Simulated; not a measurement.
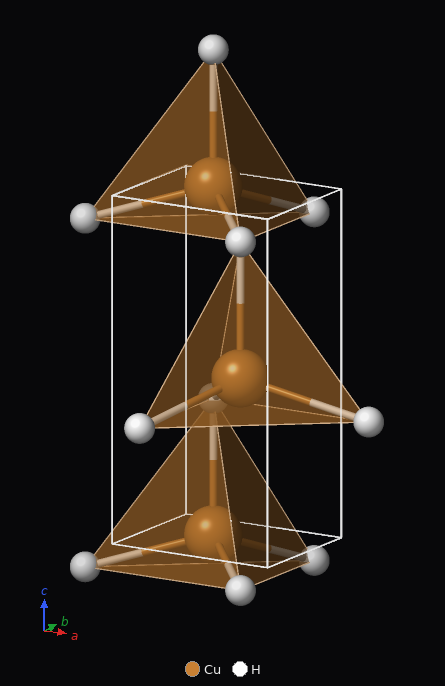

Drawn in the polyhedral manner and seen slightly off an axis. The conventional unit cell is outlined; an atom on or near a face, edge or corner is repeated at each equivalent position. Some neighbours outside the box are added.

CuH, wurtzite, space group P6_3mc (No. 186), a = 2.916 Å, b = 2.916 Å, c = 4.386 Å, α = 90.00°, β = 90.00°, γ = 120.00°. It goes back to a structure type filled with these elements by a generator (whether the compound takes this form wasn't checked). The cell was then strained or its atoms displaced on purpose. It went into a calculation with the program.

This one geometry was computed with an electronic-structure code (DFT, plane waves, PAW) at three levels of theory: PBE, HSE06 and r2SCAN. It was relaxed with r2SCAN and then strained.

Question: Which level gives the highest pressure at this volume, and what does that say about its equilibrium volume?

Answer: Highest: PBE (0.6 GPa) and HSE06 (0.7 GPa), which points to the largest equilibrium volume. Lowest, with the smallest volume: r2SCAN (-2.7 GPa). Levels within 0.5 GPa of each other can't be told apart.

Question: How does the band gap change with the level of theory?

Answer: PBE: a gap of 0.53 eV, indirect; r2SCAN: a gap of 0.78 eV, indirect; HSE06: a gap of 1.39 eV, indirect.

Question: Collect the results in a table.

Answer:
| level | cutoff (eV) | k-mesh of the run's cell | gap (eV) | pressure (GPa) |
| --- | --- | --- | --- | --- |
| PBE | 420 | 12×12×6 | 0.53 | 0.6 |
| HSE06 | 420 | 9×9×4 | 1.39 | 0.7 |
| r2SCAN | 500 | 12×12×6 | 0.78 | -2.7 |

Gaps are taken on the k-mesh, the band path or extra points of each run.

Wall time of the runs with 4 atoms in the input: PBE single point, 7.8 s; r2SCAN single point, 15 s; HSE06 single point, 5.9 min. They ran on 2 threads (processor not recorded). Launch command: `dft run input.yaml --threads 2 --pin off --max-ram 2211MiB --backend cpu --events-out ev --progress --plain --runs-dir out`. The times give a sense of scale, and aren't a controlled comparison. The program was a development build.
